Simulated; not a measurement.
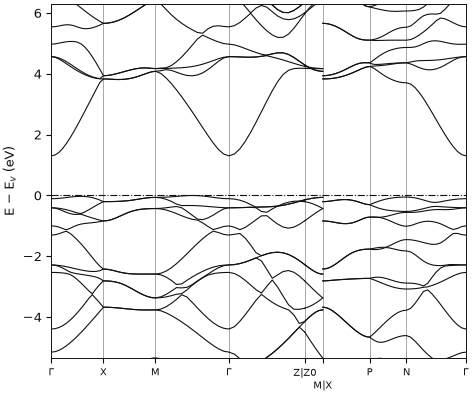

Band structure. Energies are counted from the top of the valence band.

**Which Bravais lattice do the labels of the path belong to?**

A body-centred tetragonal lattice: the path Γ–X–M–Γ–Z|Z0–M|X–P–N–Γ runs through the special points of its Brillouin zone.

Structure: GaN, space group I-42d (No. 122), 8 atoms in the cell.

Level of theory: DFT PBE, scalar-relativistic, plane waves, PAW, no spin polarisation, 6×6×6 k mesh, 420 eV cutoff, Gaussian smearing of 0.02 eV.

**What does the band structure say about the gap?**

The material is gapped. The gap along this path is 1.30 eV and indirect, from the valence-band top between M and Γ to the conduction-band bottom at Γ; the smallest direct gap is 1.41 eV, at Γ.

**What are the direct gaps at M, P and Γ?**

The direct gaps are 4.15 eV at M, 4.54 eV at P and 1.41 eV at Γ.

**How much do the top valence band and the lowest conduction band disperse along the path?**

The top valence band spans 0.4 eV and the lowest conduction band 2.9 eV.

The structure is an invented one, so it need not be a known or stable phase.

The PBE single point behind this (8 atoms in its input) took 4 min on one thread of Arm Neoverse V1, with a peak memory of 0.71 GiB. The command was `dft run input.yaml --threads 1 --pin off --max-ram 2560MiB --backend cpu --events-out ev --progress --plain --runs-dir out`. The host was shared with other jobs. The program was a development build.
